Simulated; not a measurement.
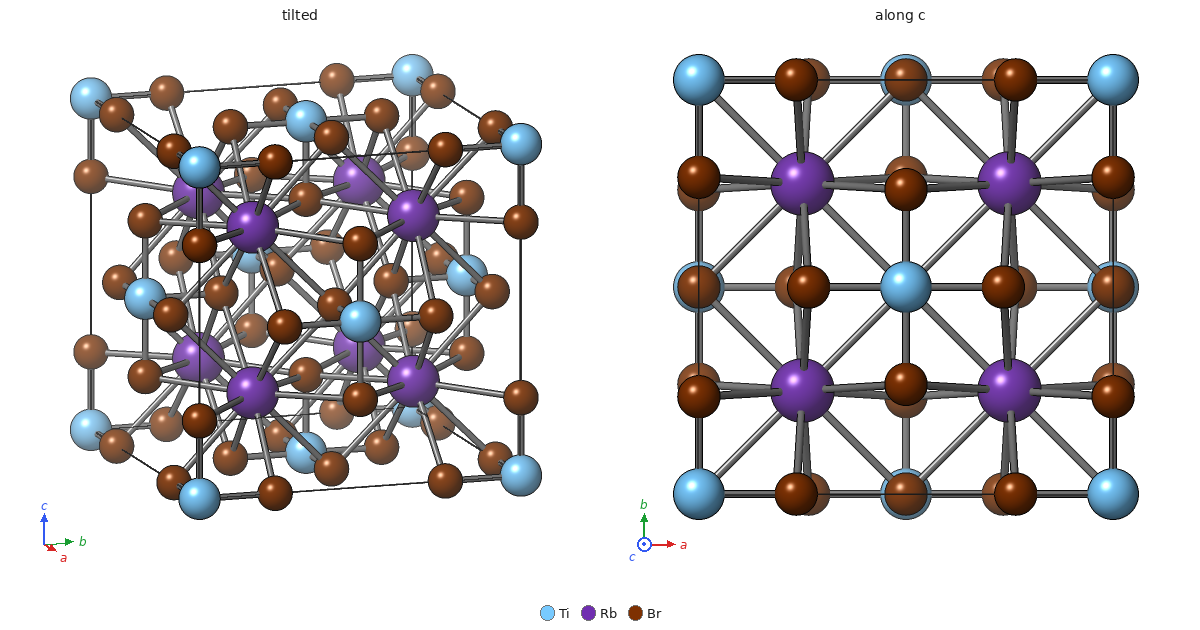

The crystal in a ball-and-stick representation, seen slightly off an axis and along the c axis. The frame is the conventional unit cell; atoms at its boundary are shown with their periodic copies. Cell: a = 10.16 Å, b = 10.16 Å, c = 10.16 Å, α = 90.00°, β = 90.00°, γ = 90.00°.

Shown is a generated cell, made by putting these elements into a known structure type (the compound may or may not exist in this form), as it stood before any relaxation. It went into a calculation with the program.

In words:

Answer. The formula is Rb$_{2}$TiBr$_{6}$. The space group is Fm-3m (No. 225); the lattice is face-centred cubic. It has 36 atoms to the cell (8 Rb, 4 Ti, 24 Br). Around each Ti lie six Br in an octahedral arrangement at about 2.4 Å. Rb is linked to twelve Br in a cuboctahedral arrangement at about 3.6 Å. About every Br there are four Rb and one Ti in a distorted square pyramidal arrangement (about 3.6 Å to Rb, 2.4 Å to Ti). With all bonds counted the structure is a three-dimensional framework. Leaving out the bonds to Rb, what remains is separate TiBr6 groups.

Electronic-structure method: unnamed code, DFT, PAW plane waves, PBE. Parameters: plane waves up to 420 eV, k-points about 0.21 Å⁻¹ apart, Fermi-Dirac smearing of 0.024 eV, no spin polarisation.

Does it come out as a metal, or with a gap?

Answer. A semiconductor at this level, with a gap of 1.62 eV on the k-mesh.

What charge does Bader's analysis assign to each element?

Answer. Rb +0.84 e; Ti +1.82 e; Br -0.58 e.

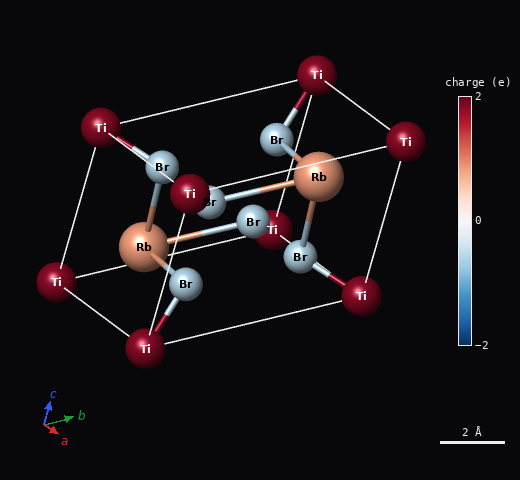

The atoms coloured by those charges. The run's cell of 9 atoms is drawn, so axes and origin can differ from the first picture.

Does this geometry sit at a stationary point of the energy?

Answer. No. The largest force is 1.70 eV/Å, on Br. The pressure is 7.0 GPa, so the cell would expand.

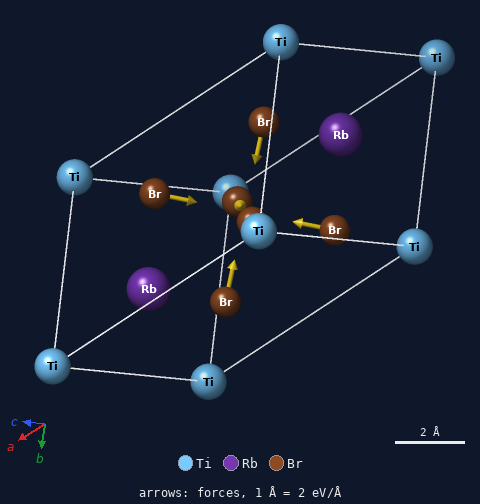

The forces as arrows. The run's cell of 9 atoms is drawn, so axes and origin can differ from the first picture.

Time and hardware: the run behind this (9 atoms in its input) took 88 s of wall time on one thread (processor not recorded). The program was a development build.
